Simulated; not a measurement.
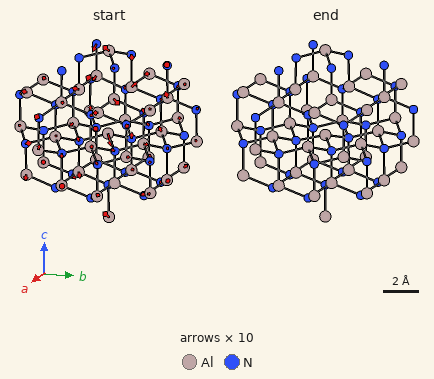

The structure of a defect cell of composition Al$_{48}$N$_{47}$ (cell charge +1) before (left) and after (right) a relaxation, at one scale. The red arrows give the displacements, 10 times their true length.

The picture is a ball-and-stick view of the atoms within 5.8 Å of the atom that moves most (axes of the cell of the calculation), seen slightly off an axis.

Computed with DFT, PBEsol, PAW, plane waves. (plane-wave cutoff 420 eV; k-point mesh 1 × 1 × 1; mesh shifted by (0.25, 0.25, 0.25); no spin polarisation; atoms relaxed in a fixed cell; force threshold 0.03 eV/Å; at most 80 steps)

Question: Summarise the run.

Answer: The atom that moves furthest is an Al atom (0.084 Å along [1 1 −3]). Largest moves by element: Al 0.084 Å, N 0.058 Å. The cell stays as it was. Near-neighbour distances that change, for instance: Al–N 1.790 → 1.889 Å, Al–N 1.953 → 1.871 Å, Al–N 1.963 → 1.884 Å, Al–N 1.846 → 1.923 Å. Bond angles that change, for instance: N–Al–N 108.6° → 113.2°, Al–N–Al 108.1° → 112.3°, Al–N–Al 109.7° → 105.6°. Over 3 geometry steps the energy falls by 1.347 eV per cell of the calculation. Largest force component: 1.6 eV/Å at the start, 0.011 eV/Å at the end. Cost: 5 s on 1 × NVIDIA GB300 Max-Q with 8 threads of Arm Neoverse-V2, peak memory 2 GiB.

Limits of the set-up: the cell is charged, on a uniform background, and energies carry no finite-size correction.
